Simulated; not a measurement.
**Single-point calculation, with input and output: Zr2Se4Cl (part 1 of 2)**

Zr2Se4Cl (slab, 14 atoms in the cell), computed with DFT PBE+D3(BJ), scalar-relativistic, plane waves, PAW, PAW set soft_1, no spin polarisation.

Figures and captions count atoms from 1; the log counts them from 0 in places.

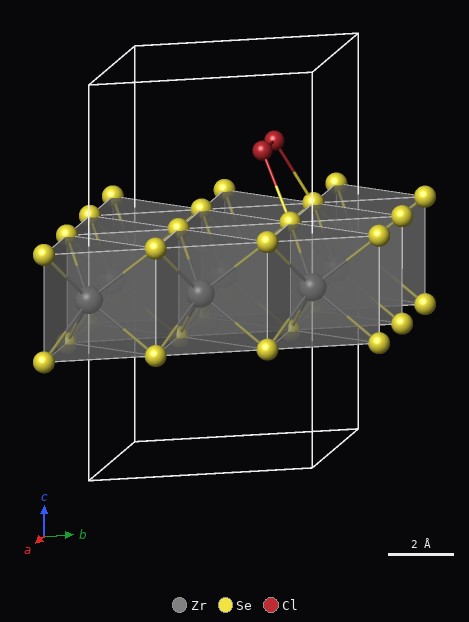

Figure 1. The structure (polyhedral view of the cell of the calculation, with the vacuum cut short, seen slightly off an axis; polyhedra are completed across the faces of the cell). An atom can appear more than once, as a periodic image.

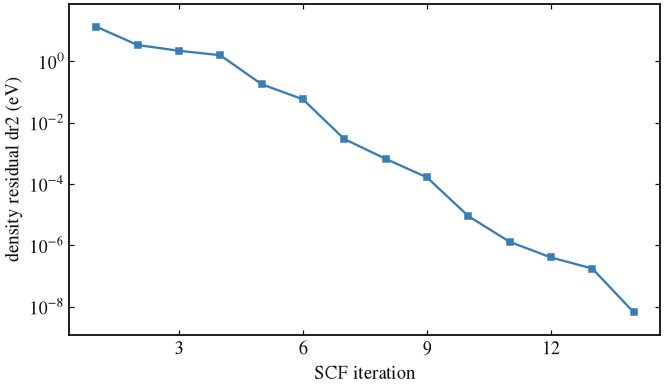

Figure 2. Convergence of the self-consistent field: density residual dr2 against the SCF iteration. The residual falls at every step.

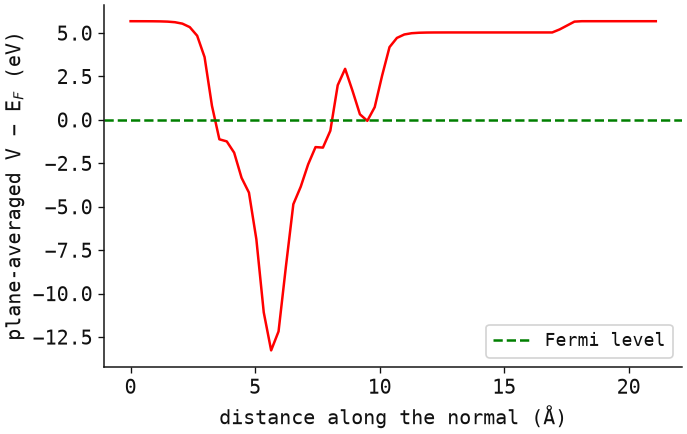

Figure 3. Plane average of the electrostatic potential energy of an electron across the cell, from the Fermi level. The vacuum level lies 5.03 eV above the Fermi level on the upper side and 5.68 eV on the lower.

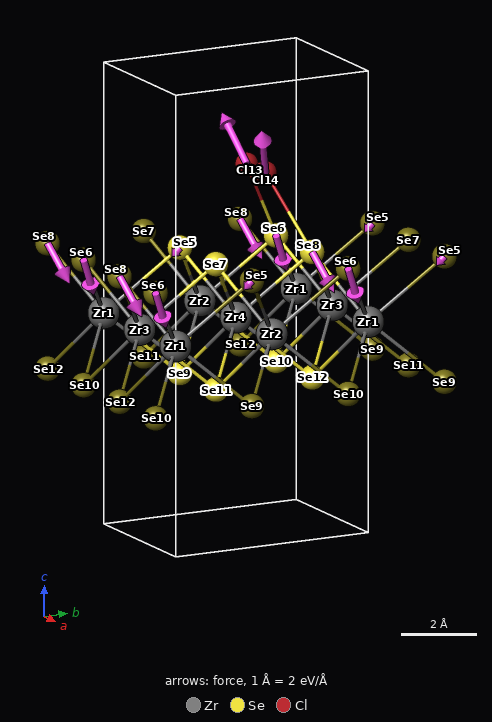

Figure 4. Forces on the atoms as pink arrows (ball-and-stick view of the cell of the calculation, with the vacuum cut short, seen slightly off an axis; neighbours outside the cell are drawn fainter; atoms are numbered from 1 in the order of the input); the smallest are left out. The largest act on Cl13, Cl14 (3.51 eV/Å); Se6, Se8 (2.61 eV/Å). The geometry is not a stationary point of this energy.

The input that produced these results follows, with the program's output.

**The input**
```yaml
crystal:
  lattice:
    - [7.3286223167, 1.0e-10, 0.0]
    - [-3.6643111584, 6.346773101, 0.0]
    - [0.0, 0.0, 21.3858893717]
  atoms:
    - { symbol: Zr, position: [0.0, 0.0, 0.2662009789] }
    - { symbol: Zr, position: [0.0, 0.5, 0.2662009789] }
    - { symbol: Zr, position: [0.5, 0.0, 0.2662009789] }
    - { symbol: Zr, position: [0.5, 0.5, 0.2662009789] }
    - { symbol: Se, position: [0.1666666667, 0.3333333333, 0.345362741] }
    - { symbol: Se, position: [0.1666666667, 0.8333333333, 0.345362741] }
    - { symbol: Se, position: [0.6666666667, 0.3333333333, 0.345362741] }
    - { symbol: Se, position: [0.6666666667, 0.8333333333, 0.345362741] }
    - { symbol: Se, position: [0.1666666667, 0.3333333333, 0.1870392169] }
    - { symbol: Se, position: [0.1666666667, 0.8333333333, 0.1870392169] }
    - { symbol: Se, position: [0.6666666667, 0.3333333333, 0.1870392169] }
    - { symbol: Se, position: [0.6666666667, 0.8333333333, 0.1870392169] }
    - { symbol: Cl, position: [0.2037046038, 0.6666666667, 0.4426231337] }
    - { symbol: Cl, position: [0.4629620628, 0.6666666667, 0.4426231337] }
basis:
  ecutwfc: 420
kpoints:
  mp_grid: { grid: [6, 6, 1] }
hamiltonian:
  xc: pbe
  pseudopotentials: { kind: paw, paw: { folder: soft_1 } }
  dispersion: d3bj
scf:
  occupations: { method: gaussian, width: 0.05 }
output:
  forces: true
  eigenvalues: true
efield:
  axis: 3
  dipole_correction: true
  ramp_width: 0.04
```

Command:
```bash
dft run input.yaml --threads 4 --pin off --max-ram 12288MiB --backend cpu --events-out ev --progress --plain --runs-dir out
```

**Output**
```
Engine: dft, aarch64-unknown-linux-gnu
Pseudopotentials: kind: paw
Pseudopotential: Zr, paw, valence charge 12, recommended cutoff 420 eV (normal), [file]
Pseudopotential: Se, paw, valence charge 16, recommended cutoff 420 eV (normal), [file]
Pseudopotential: Cl, paw, valence charge 7, recommended cutoff 420 eV (normal), [file]
Functional definition: PBE
  parameter kappa = 0.804
  parameter beta = 0.06672455060314922
  exchange = pbe_x(kappa = kappa, mu = beta*pi^2/3)
  correlation = pbe_c(beta = beta)
Crystal: 14 atoms, lattice volume = 994.724 Å³
Basis set: ecut = 420 eV, 19499 PW (Γ), exchange–correlation on 100×100×288 points (8 copies of the dense FFT grid, shifted against one another)
Bands: 114, of which v1, the nominal top of the filled ones, is band 95 counted from 1 (94 counted from 0)
Symmetry: 2 space group operations
Space group: Cm (ITA 8), of the structure as read, at distance tolerance 1.0e-4 Å
k-points: 13 of 36 (time reversal used)
Non-local potential: Zr, projectors of the file, l = 0: 3, l = 1: 2, l = 2: 2, l = 3: 1
Non-local potential: Se, projectors of the file, l = 0: 2, l = 1: 2, l = 2: 3, l = 3: 1
Non-local potential: Cl, projectors of the file, l = 0: 2, l = 1: 2, l = 2: 1
PAW form: soft (Blöchl's): semilocal exchange-correlation on the pseudo side does not see the compensation charge
PAW one-centre angular grid: Zr, 590 points (default); XC on 64 Gauss nodes
PAW one-centre angular grid: Se, 590 points (default); XC on 64 Gauss nodes
PAW one-centre angular grid: Cl, 110 points (default); XC on 64 Gauss nodes
Initial density: superposition of atomic densities (neutral atoms: chi_scale 0, normalization atom)
Initial wavefunctions: pseudopotential atomic-orbital guess
Functional: x = pbe(κ = 0.804, μ = 0.2195149727645171), c = pbe(β = 0.06672455060314922)
SCF iter   1: F=—  HF=-62665.450260 eV  |F-HF|=—  |Δ(HF+E_count)|=         —  Δρ=2.21e-2  dr2=1.33e1  ethr=3.10e-3  p=0.000 e·Å  D=1.54e-6 V/Å  ΔV_dip=-0.00 eV  dr2_dipole=1.73e0  V_vac-E_F(+/−)=6.32/6.32 eV  ⟨swp⟩=7.0  Hψ=5688  notcnv=0  defer=52
efield: sawtooth ramp at fractional position 0.7948 (placed from the atoms, in the widest stretch of the axis that holds none; the zero of the levels goes with the place), width 0.0400; the density the first Hamiltonian is built on has a dipole p = 0.000 e·Å; the dipole correction subtracts the counter field D = 1.54e-6 V/Å, which shifts the + side's vacuum level by -0.00 eV against the − side's; the planar-averaged density in the ramp window peaks in size at 3.5e-6 e/Å³
preconditioner: auto → LDOS  [metal: Δε(μ)=0.028 eV  Ē_g=8.041 eV  σ=0.050 eV  W_gap=0.30  n_scr=164 (ndim 8)  ℏωp=10.3 eV  f_vac=0.638  D(μ)=11.99/eV (n_scr^D=52)  β→1.0]
SCF iter   2: F=—  HF=-62663.626146 eV  |F-HF|=—  |Δ(HF+E_count)|=    1.82e0  Δρ=1.43e-2  dr2=3.36e0  ethr=3.10e-3  p=-0.022 e·Å  D=-4.02e-3 V/Å  ΔV_dip=0.09 eV  dr2_dipole=5.91e-3  V_vac-E_F(+/−)=5.27/5.18 eV  ⟨swp⟩=4.0  Hψ=3760  notcnv=0  defer=158
preconditioner: auto → Resta (q_TF=auto, 2.070 Å⁻¹)  ε∞=2.7  [insulator: Δε(μ)=0.337 eV  Ē_g=7.762 eV  σ=0.050 eV  W_gap=1.00  n_scr=164 (ndim 8)  ℏωp=10.3 eV  f_vac=0.645  D(μ)=0.00/eV (n_scr^D=0)  ε∞_Penn≈2.7  vacuum switching on, ρ_ref=4.4e-3 e/Å³  β→0.5]
SCF iter   3: F=—  HF=-62663.034884 eV  |F-HF|=—  |Δ(HF+E_count)|=   5.91e-1  Δρ=6.68e-3  dr2=2.18e0  ethr=1.77e-3  p=0.344 e·Å  D=6.26e-2 V/Å  ΔV_dip=-1.34 eV  dr2_dipole=6.66e-1  V_vac-E_F(+/−)=4.89/6.23 eV  ⟨swp⟩=3.0  Hψ=2207  notcnv=0  defer=177
SCF iter   4: F=—  HF=-62662.985142 eV  |F-HF|=—  |Δ(HF+E_count)|=   4.97e-2  Δρ=4.51e-3  dr2=1.56e0  ethr=1.15e-3  p=0.032 e·Å  D=5.91e-3 V/Å  ΔV_dip=-0.13 eV  dr2_dipole=5.00e-1  V_vac-E_F(+/−)=5.38/5.50 eV  ⟨swp⟩=3.1  Hψ=1884  notcnv=0  defer=182
SCF iter   5: F=—  HF=-62662.891470 eV  |F-HF|=—  |Δ(HF+E_count)|=   9.37e-2  Δρ=2.42e-3  dr2=1.77e-1  ethr=8.22e-4  p=0.123 e·Å  D=2.24e-2 V/Å  ΔV_dip=-0.48 eV  dr2_dipole=3.34e-2  V_vac-E_F(+/−)=5.15/5.63 eV  ⟨swp⟩=2.3  Hψ=1803  notcnv=0  defer=163
SCF iter   6: F=—  HF=-62662.883347 eV  |F-HF|=—  |Δ(HF+E_count)|=   8.12e-3  Δρ=1.13e-3  dr2=5.69e-2  ethr=9.32e-5  p=0.143 e·Å  D=2.61e-2 V/Å  ΔV_dip=-0.56 eV  dr2_dipole=1.24e-2  V_vac-E_F(+/−)=5.13/5.69 eV  ⟨swp⟩=2.2  Hψ=1778  notcnv=0  defer=163
SCF iter   7: F=—  HF=-62662.880298 eV  |F-HF|=—  |Δ(HF+E_count)|=   3.05e-3  Δρ=4.52e-4  dr2=2.90e-3  ethr=2.99e-5  p=0.161 e·Å  D=2.93e-2 V/Å  ΔV_dip=-0.63 eV  dr2_dipole=5.12e-4  V_vac-E_F(+/−)=5.06/5.68 eV  ⟨swp⟩=2.0  Hψ=1749  notcnv=0  defer=163
SCF iter   8: F=—  HF=-62662.880778 eV  |F-HF|=—  |Δ(HF+E_count)|=   4.80e-4  Δρ=1.70e-4  dr2=6.54e-4  ethr=1.53e-6  p=0.169 e·Å  D=3.07e-2 V/Å  ΔV_dip=-0.66 eV  dr2_dipole=6.49e-5  V_vac-E_F(+/−)=5.03/5.69 eV  ⟨swp⟩=2.2  Hψ=1769  notcnv=0  defer=163
SCF iter   9: F=—  HF=-62662.880785 eV  |F-HF|=—  |Δ(HF+E_count)|=   6.55e-6  Δρ=6.98e-5  dr2=1.63e-4  ethr=3.44e-7  p=0.168 e·Å  D=3.05e-2 V/Å  ΔV_dip=-0.65 eV  dr2_dipole=1.84e-5  V_vac-E_F(+/−)=5.03/5.68 eV  ⟨swp⟩=2.0  Hψ=1684  notcnv=0  defer=163
SCF iter  10: F=—  HF=-62662.880764 eV  |F-HF|=—  |Δ(HF+E_count)|=   2.09e-5  Δρ=2.38e-5  dr2=8.93e-6  ethr=8.60e-8  p=0.166 e·Å  D=3.03e-2 V/Å  ΔV_dip=-0.65 eV  dr2_dipole=3.15e-8  V_vac-E_F(+/−)=5.03/5.68 eV  ⟨swp⟩=2.1  Hψ=1706  notcnv=0  defer=163
SCF iter  11: F=—  HF=-62662.880754 eV  |F-HF|=—  |Δ(HF+E_count)|=   1.01e-5  Δρ=1.07e-5  dr2=1.29e-6  ethr=4.70e-9  p=0.166 e·Å  D=3.02e-2 V/Å  ΔV_dip=-0.65 eV  dr2_dipole=6.43e-9  V_vac-E_F(+/−)=5.03/5.68 eV  ⟨swp⟩=2.8  Hψ=2710  notcnv=0  defer=163
SCF iter  12: F=—  HF=-62662.880755 eV  |F-HF|=—  |Δ(HF+E_count)|=   1.03e-6  Δρ=4.85e-6  dr2=4.00e-7  ethr=6.81e-10  p=0.166 e·Å  D=3.02e-2 V/Å  ΔV_dip=-0.65 eV  dr2_dipole=1.85e-8  V_vac-E_F(+/−)=5.03/5.68 eV  ⟨swp⟩=2.0  Hψ=2294  notcnv=0  defer=163
SCF iter  13: F=—  HF=-62662.880755 eV  |F-HF|=—  |Δ(HF+E_count)|=   1.24e-7  Δρ=1.97e-6  dr2=1.74e-7  ethr=2.10e-10  p=0.166 e·Å  D=3.02e-2 V/Å  ΔV_dip=-0.65 eV  dr2_dipole=2.84e-8  V_vac-E_F(+/−)=5.03/5.68 eV  ⟨swp⟩=2.4  Hψ=2016  notcnv=0  defer=163
SCF iter  14: F=-62662.880755 eV  HF=-62662.880755 eV  |F-HF|=2.25e-8  |Δ(HF+E_count)|=   2.22e-9  Δρ=7.18e-7  dr2=6.56e-9  ethr=5.26e-11  p=0.166 e·Å  D=3.02e-2 V/Å  ΔV_dip=-0.65 eV  dr2_dipole=6.89e-10  V_vac-E_F(+/−)=5.03/5.68 eV  ⟨swp⟩=15.4  Hψ=7138  notcnv=0
SCF 1 converged in 14 iterations: F = -62662.880755 eV  dr2 = 6.56e-9
  greatest PAW one-centre occupation: 1.000 electrons in one spin orbital (limit 2), on the Se atom at site 7 (counted from 0), in its partial waves of l = 2
SCF converged after 14 iterations
Free energy (F): -62662.880755 eV
Harris-Foulkes:  -62662.880755 eV  (|F-HF|=2.25e-8)
Internal energy: -62662.880753 eV  (E = F + TS)
E sigma→0 (E₀):  -62662.880754 eV
Entropy (-TS):   -0.000002 eV (-0.000 meV/atom)
Fermi energy:    -0.556328 eV
Dipole field:    D = 0.030244 V/Å  (p = 0.166255 e·Å, saw-weighted, corrected)
Work function:   Φ+ = 5.0314 eV   Φ− = 5.6782 eV
Levels:          The Fermi level and band energies are counted from a zero that moves with the ramp; work functions are not
```

The PBE+D3(BJ) single point behind this (14 atoms in its input) took 98 s of wall time on 4 threads of Arm Neoverse N1, with a peak memory of 2.9 GiB. The host was shared, so the time is rough. The program was a development build.
